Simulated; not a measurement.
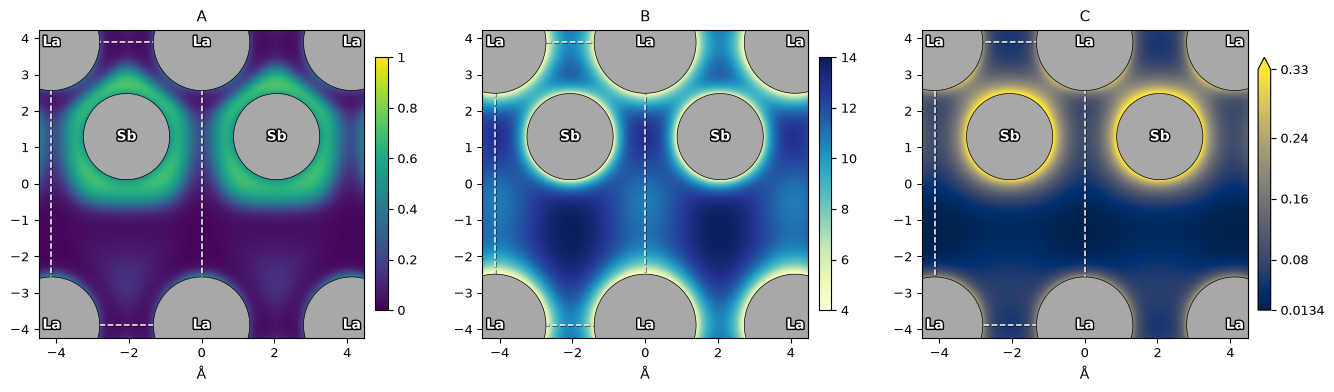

LaSb: 3 fields on the (110) plane of the conventional cell, with unlabelled colour scales. Grey discs cover the atomic cores.

Space group P-6m2; started from the WC prototype, which need not be the ambient phase.

All numbers below come from DFT r2SCAN, scalar-relativistic, plane waves, PAW.

Which field does each panel show? The fields are: electron localisation function, electrostatic potential energy of an electron and valence pseudo-density.

Answer. Panel A: electron localisation function. Panel B: electrostatic potential energy of an electron (low next to the atoms, rising into the space between them). Panel C: valence pseudo-density. From the grid: La–Sb (3.31 Å): ρ at the midpoint is about 0.19 e/Å³; the ELF peaks at about 0.65 in the valence shell of Sb, 1.4 Å from its nucleus, and drops to about 0.25 between the two atoms.

Time and hardware: the r2SCAN single point behind this (2 atoms in its input) needed 39 s on 2 threads of Arm Neoverse V2, with a peak memory of 0.65 GiB. The host was shared, so the time is rough. The program was a development build.
